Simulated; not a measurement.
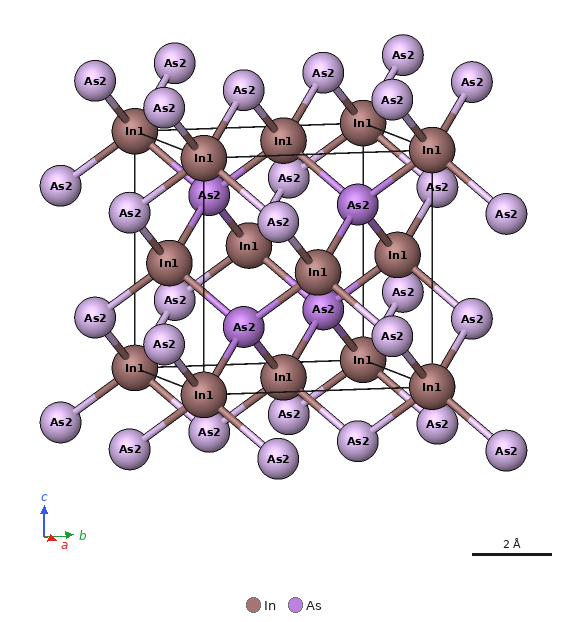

The starting structure (ball-and-stick view of the cell 4 times as large as that of the calculation, set on its symmetry axes, seen slightly off an axis; neighbours outside the cell are drawn fainter; atoms are numbered from 1 in the order of the input). Near neighbours in the crystal (not all of them lie inside the picture): In has 4 As at 2.61 Å; As has 4 In at 2.61 Å.

**Run report: InAs, geometry relaxation (part 1 of 2)**

InAs (F-43m, 2 atoms in the cell), computed with DFT PBEsol, scalar-relativistic, plane waves, PAW, no spin polarisation.

The structure was built on a prototype by a generator; it need not be a known phase. Figures and captions count atoms from 1; the log counts them from 0 in places.

## The program's output
```
Engine: dft, x86_64-unknown-linux-gnu
Pseudopotentials: kind: paw
Pseudopotential: In, paw, valence charge 13, recommended cutoff 420 eV (normal), In.paw
Pseudopotential: As, paw, valence charge 15, recommended cutoff 420 eV (normal), As.paw
Functional definition: PBEsol
  exchange = pbesol_x
  correlation = pbesol_c
Crystal: 2 atoms, lattice volume = 54.978 Å³
Basis set: ecut = 420 eV, 1067 PW (Γ), exchange–correlation on 60×60×60 points (8 copies of the dense FFT grid, shifted against one another)
Bands: 18, of which v1, the nominal top of the filled ones, is band 14 counted from 1 (13 counted from 0)
Symmetry: 24 space group operations
Space group: F-43m (ITA 216), of the structure as read, at distance tolerance 3.8e-5 Å
k-points: 72 of 1728 (time reversal used)
Non-local potential: In, projectors of the file, l = 0: 2, l = 1: 2, l = 2: 2, l = 3: 2
Non-local potential: As, projectors of the file, l = 0: 2, l = 1: 2, l = 2: 3, l = 3: 1
PAW form: soft (Blöchl's): semilocal exchange-correlation on the pseudo side does not see the compensation charge
PAW frozen core: In, regenerated for the run's functional, and the local potential with it (the file was generated under x = pbe(κ = 0.804, μ = 0.2195149727645171), c = pbe(β = 0.06672455060314922))
PAW frozen core: As, regenerated for the run's functional, and the local potential with it (the file was generated under x = pbe(κ = 0.804, μ = 0.2195149727645171), c = pbe(β = 0.06672455060314922))
PAW one-centre angular grid: In, 590 points (default); XC on 64 Gauss nodes
PAW one-centre angular grid: As, 590 points (default); XC on 64 Gauss nodes
Initial density: superposition of atomic densities (neutral atoms: chi_scale 0, normalization atom), corrected by the library's trained network
Initial wavefunctions: pseudopotential atomic-orbital guess
Functional: x = pbesol(κ = 0.804, μ = 0.12345679012345678), c = pbesol(β = 0.046)
SCF iter   1: F=—  HF=-10338.829463 eV  |F-HF|=—  |Δ(HF+E_count)|=         —  Δρ=4.46e-3  dr2=1.85e-2  ethr=1.77e-3  ⟨swp⟩=5.5  Hψ=6282  notcnv=0
preconditioner: auto → none  [insulator: Δε(μ)=0.764 eV  Ē_g=14.651 eV  σ=0.100 eV  W_gap=0.79  n_scr=14 (ndim 8)  ℏωp=21.2 eV  f_vac=0.106  D(μ)=0.03/eV (n_scr^D=0)  ε∞_Penn≈3.1]
SCF iter   2: F=—  HF=-10338.822333 eV  |F-HF|=—  |Δ(HF+E_count)|=   7.13e-3  Δρ=1.45e-3  dr2=9.78e-4  ethr=6.60e-5  ⟨swp⟩=2.0  Hψ=2429  notcnv=0
SCF iter   3: F=—  HF=-10338.822174 eV  |F-HF|=—  |Δ(HF+E_count)|=   1.59e-4  Δρ=4.87e-4  dr2=1.35e-4  ethr=3.49e-6  ⟨swp⟩=2.0  Hψ=2305  notcnv=0
SCF iter   4: F=—  HF=-10338.822202 eV  |F-HF|=—  |Δ(HF+E_count)|=   2.79e-5  Δρ=2.03e-4  dr2=1.40e-5  ethr=4.80e-7  ⟨swp⟩=2.0  Hψ=1553  notcnv=0
SCF iter   5: F=—  HF=-10338.822213 eV  |F-HF|=—  |Δ(HF+E_count)|=   1.06e-5  Δρ=1.43e-5  dr2=7.36e-8  ethr=5.01e-8  ⟨swp⟩=2.0  Hψ=1538  notcnv=0
SCF iter   6: F=-10338.822213 eV  HF=-10338.822213 eV  |F-HF|=4.23e-9  |Δ(HF+E_count)|=   5.43e-8  Δρ=2.72e-6  dr2=2.94e-9  ethr=2.63e-10  ⟨swp⟩=5.9  Hψ=7636  notcnv=0
SCF 1 converged in 6 iterations: F = -10338.822213 eV  dr2 = 2.94e-9
  greatest PAW one-centre occupation: 0.999 electrons in one spin orbital (limit 2), on the As atom at site 1 (counted from 0), in its partial waves of l = 2
relax step   1: F+E_penalty+E_count = -10338.82221265 eV  Δ(F+E_penalty+E_count) = +0.000e0 eV  max|allowed force component| = 1.399e-16 eV/Å  Δτ_max = 0.0000 Å  P = +1.493 GPa  Ω = 54.978 Å³  (6 SCF iters, dr2 threshold 1.00e-7 eV, accepted)
Crystal: 2 atoms, lattice volume = 56.852 Å³
Basis set: ecut = 420 eV, 1139 PW (Γ), exchange–correlation on 60×60×60 points (8 copies of the dense FFT grid, shifted against one another)
Initial density: handed on by an earlier stage of this run
Initial wavefunctions: those handed on with the density
iter 1 solved again at ethr=3.53e-6 eV; its pass at ethr=3.10e-3 eV (dr2=9.88e-4 eV) is discarded
SCF iter   1: F=—  HF=-10338.827685 eV  |F-HF|=—  |Δ(HF+E_count)|=         —  Δρ=1.08e-3  dr2=9.83e-4  ethr=3.53e-6  ⟨swp⟩=1.8  Hψ=7861  notcnv=0
preconditioner: auto → none  [insulator: Δε(μ)=0.686 eV  Ē_g=14.528 eV  σ=0.100 eV  W_gap=0.81  n_scr=14 (ndim 8)  ℏωp=20.9 eV  f_vac=0.104  D(μ)=0.03/eV (n_scr^D=0)  ε∞_Penn≈3.1]
SCF iter   2: F=—  HF=-10338.827560 eV  |F-HF|=—  |Δ(HF+E_count)|=   1.25e-4  Δρ=4.82e-4  dr2=1.20e-4  ethr=3.51e-6  ⟨swp⟩=2.0  Hψ=1562  notcnv=0
SCF iter   3: F=—  HF=-10338.827574 eV  |F-HF|=—  |Δ(HF+E_count)|=   1.38e-5  Δρ=1.72e-4  dr2=2.03e-5  ethr=4.30e-7  ⟨swp⟩=2.0  Hψ=2301  notcnv=0
SCF iter   4: F=—  HF=-10338.827577 eV  |F-HF|=—  |Δ(HF+E_count)|=   2.60e-6  Δρ=3.73e-5  dr2=5.42e-7  ethr=7.27e-8  ⟨swp⟩=3.0  Hψ=2298  notcnv=0
SCF iter   5: F=-10338.827577 eV  HF=-10338.827577 eV  |F-HF|=2.47e-8  |Δ(HF+E_count)|=   4.66e-7  Δρ=7.79e-6  dr2=2.27e-8  ethr=7.14e-10  ⟨swp⟩=9.5  Hψ=9430  notcnv=0
SCF 2 converged in 5 iterations: F = -10338.827577 eV  dr2 = 2.27e-8
relax step   2: F+E_penalty+E_count = -10338.82757716 eV  Δ(F+E_penalty+E_count) = -5.365e-3 eV  max|allowed force component| = 9.758e-18 eV/Å  Δτ_max = 0.0000 Å  P = -0.452 GPa  Ω = 56.852 Å³  energy of the carried Pulay correction = -3.595e-4 eV  (5 SCF iters, dr2 threshold 2.00e-7 eV, accepted)
Crystal: 2 atoms, lattice volume = 56.405 Å³
iter 1 solved again at ethr=2.33e-7 eV; its pass at ethr=3.10e-3 eV (dr2=6.54e-5 eV) is discarded
SCF iter   1: F=—  HF=-10338.828335 eV  |F-HF|=—  |Δ(HF+E_count)|=         —  Δρ=2.54e-4  dr2=5.22e-5  ethr=2.33e-7  ⟨swp⟩=2.7  Hψ=7308  notcnv=0
preconditioner: auto → none  [insulator: Δε(μ)=0.712 eV  Ē_g=14.559 eV  σ=0.100 eV  W_gap=0.80  n_scr=14 (ndim 8)  ℏωp=21.0 eV  f_vac=0.092  D(μ)=0.03/eV (n_scr^D=0)  ε∞_Penn≈3.1]
SCF iter   2: F=—  HF=-10338.828327 eV  |F-HF|=—  |Δ(HF+E_count)|=   8.61e-6  Δρ=1.11e-4  dr2=6.28e-6  ethr=1.86e-7  ⟨swp⟩=2.0  Hψ=1561  notcnv=0
SCF iter   3: F=—  HF=-10338.828327 eV  |F-HF|=—  |Δ(HF+E_count)|=   3.20e-7  Δρ=3.90e-5  dr2=1.04e-6  ethr=2.24e-8  ⟨swp⟩=2.0  Hψ=2301  notcnv=0
SCF iter   4: F=-10338.828327 eV  HF=-10338.828327 eV  |F-HF|=1.84e-8  |Δ(HF+E_count)|=   3.73e-8  Δρ=8.75e-6  dr2=2.79e-8  ethr=7.14e-10  ⟨swp⟩=9.6  Hψ=9607  notcnv=0
SCF 3 converged in 4 iterations: F = -10338.828327 eV  dr2 = 2.79e-8
  Residual-converged pass: ⟨swp⟩=1.0  Hψ=1585  notcnv=0  max |occ|·‖R‖ = 7.1e-9 eV (tolerance 1.0e-8 eV)  dr2=2.79e-8  dr2_onsite=2.34e-9  max |Δocc| = 6.5e-11
relax step   3: F+E_penalty+E_count = -10338.82832709 eV  Δ(F+E_penalty+E_count) = -7.499e-4 eV  max|allowed force component| = 3.802e-17 eV/Å  Δτ_max = 0.0000 Å  P = -0.021 GPa  Ω = 56.405 Å³  energy of the carried Pulay correction = -2.748e-4 eV  (4 SCF iters, dr2 threshold 2.00e-7 eV, accepted)
Initial wavefunctions: pseudopotential atomic-orbital guess (no wavefunctions were taken with the density)
iter 1 solved again at ethr=3.91e-7 eV; its pass at ethr=3.10e-3 eV (dr2=1.09e-4 eV) is discarded
SCF iter   1: F=—  HF=-10338.828603 eV  |F-HF|=—  |Δ(HF+E_count)|=         —  Δρ=3.67e-5  dr2=1.35e-7  ethr=3.91e-7  ⟨swp⟩=2.0  Hψ=9112  notcnv=0
eigensolver tolerance schedule: the retry pair's looser diagonalisation over-reported the residual by 813.00 of it (diagonalisation noise at 0.11 of the residual, at the tolerance the schedule requests for it); recorded, not acted on — ethr = c·dr2/N_el stays at c = 1.0e-1
preconditioner: auto → none  [insulator: Δε(μ)=0.711 eV  Ē_g=14.560 eV  σ=0.100 eV  W_gap=0.80  n_scr=14 (ndim 8)  ℏωp=21.0 eV  f_vac=0.092  D(μ)=0.03/eV (n_scr^D=0)  ε∞_Penn≈3.1]
SCF iter   2: F=—  HF=-10338.828603 eV  |F-HF|=—  |Δ(HF+E_count)|=   1.57e-7  Δρ=1.68e-5  dr2=3.35e-8  ethr=4.80e-10  ⟨swp⟩=2.0  Hψ=2307  notcnv=0
SCF iter   3: F=—  HF=-10338.828603 eV  |F-HF|=—  |Δ(HF+E_count)|=   2.75e-7  Δρ=5.17e-6  dr2=2.58e-9  ethr=1.20e-10  ⟨swp⟩=2.0  Hψ=1585  notcnv=0
SCF iter   4: F=—  HF=-10338.828603 eV  |F-HF|=—  |Δ(HF+E_count)|=   2.66e-8  Δρ=5.07e-7  dr2=7.93e-11  ethr=9.22e-12  ⟨swp⟩=2.0  Hψ=2305  notcnv=0
SCF iter   5: F=—  HF=-10338.828603 eV  |F-HF|=—  |Δ(HF+E_count)|=  1.31e-10  Δρ=2.18e-7  dr2=2.84e-11  ethr=1.00e-12  ⟨swp⟩=6.0  Hψ=5800  notcnv=0
SCF iter   6: F=-10338.828603 eV  HF=-10338.828603 eV  |F-HF|=0.00e0  |Δ(HF+E_count)|=  3.64e-12  Δρ=4.45e-8  dr2=6.68e-13  ethr=1.00e-12  ⟨swp⟩=5.9  Hψ=5312  notcnv=0
SCF 4 converged in 6 iterations: F = -10338.828603 eV  dr2 = 6.68e-13
relax step   4: F+E_penalty+E_count = -10338.82860338 eV  Δ(F+E_penalty+E_count) = -2.763e-4 eV  max|allowed force component| = 2.920e-17 eV/Å  Δτ_max = 0.0000 Å  P = -0.022 GPa  Ω = 56.405 Å³  stress off target by 2.16e-2 GPa  SCF on the basis re-selected at this cell (its energy is not comparable with the rows above)  (6 SCF iters)
```

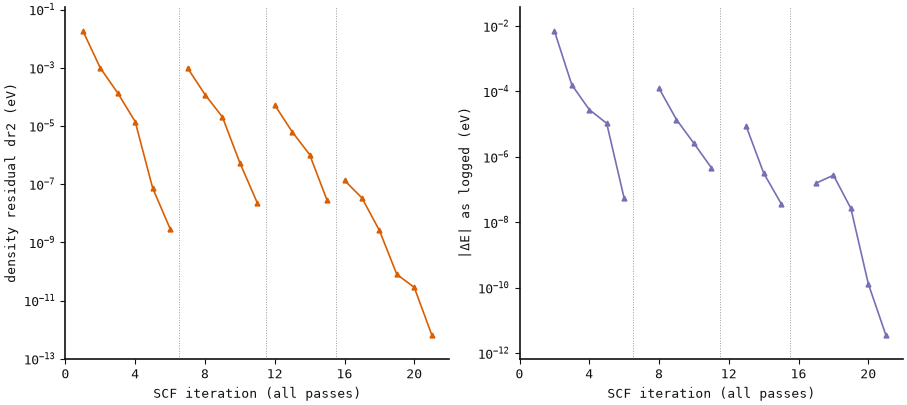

Convergence of the self-consistent field: density residual dr2 and size of the energy change against the SCF iteration. The dotted lines part the SCF passes of the relaxation: geometry steps, rejected trials and re-solves on a re-selected basis. The passes take 6, 5, 4 and 6 iterations.

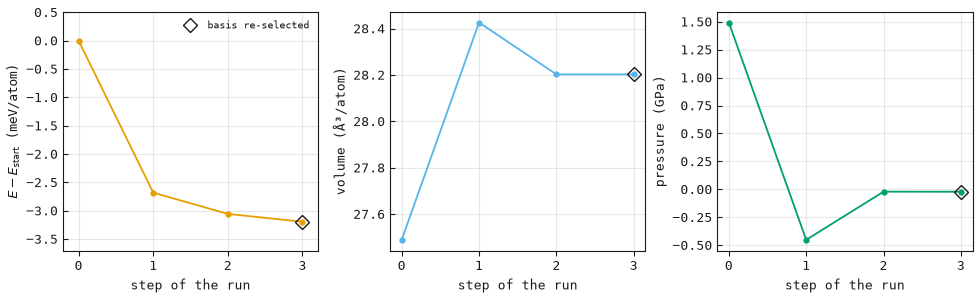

Progress of the relaxation, step by step (the first geometry is step 0 here and step 1 in the log).

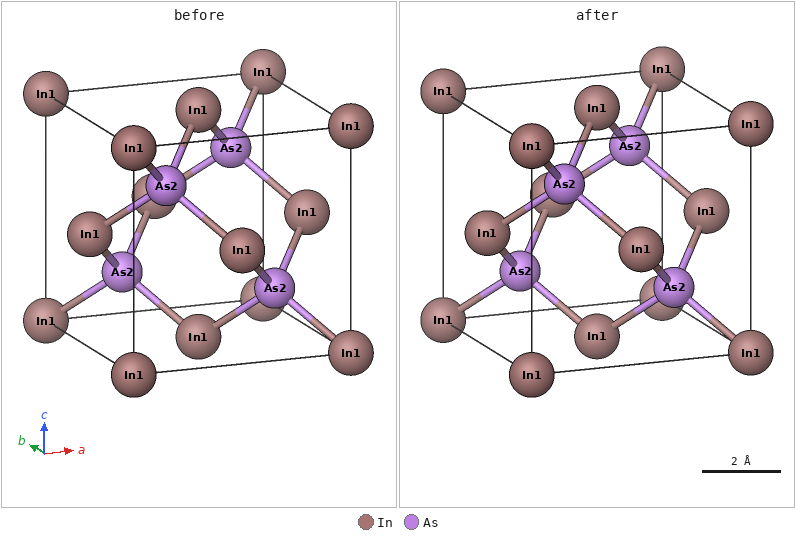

Before (left) and after (right) the relaxation, at one scale (ball-and-stick view of the cell 4 times as large as that of the calculation, set on its symmetry axes, seen slightly off an axis). Over 2 geometry steps the energy falls by 3.1 meV per atom. All forces vanish by symmetry, so only the cell relaxes. Pressure: 1.49 GPa at the start and −0.02 GPa at the end. The atoms keep their places relative to the cell (all moves are under 0.005 Å). Cell: a = b = c 6.036 → 6.088 Å (+0.9 %). Volume +2.6 %. Among the contacts that change: In1–As2 2.614 → 2.636 Å. The space group stays F-43m (No. 216). A last SCF at the same geometry on a re-selected plane-wave basis shifts the energy by −0.1 meV per atom. (Atoms are counted from 1 in the order of the input.)

A run of the PBEsol cell relaxation behind this (2 atoms in its input) needed 25 s of wall time on 2 threads of Intel Xeon Platinum 8259CL (Skylake/Cascade Lake), with a peak memory of 0.48 GiB. Launch command: `dft run input.yaml --threads 2 --pin off --max-ram 5120MiB --backend cpu --events-out ev --progress --plain --runs-dir out`. The host was shared, so the time is rough. The program was a development build.
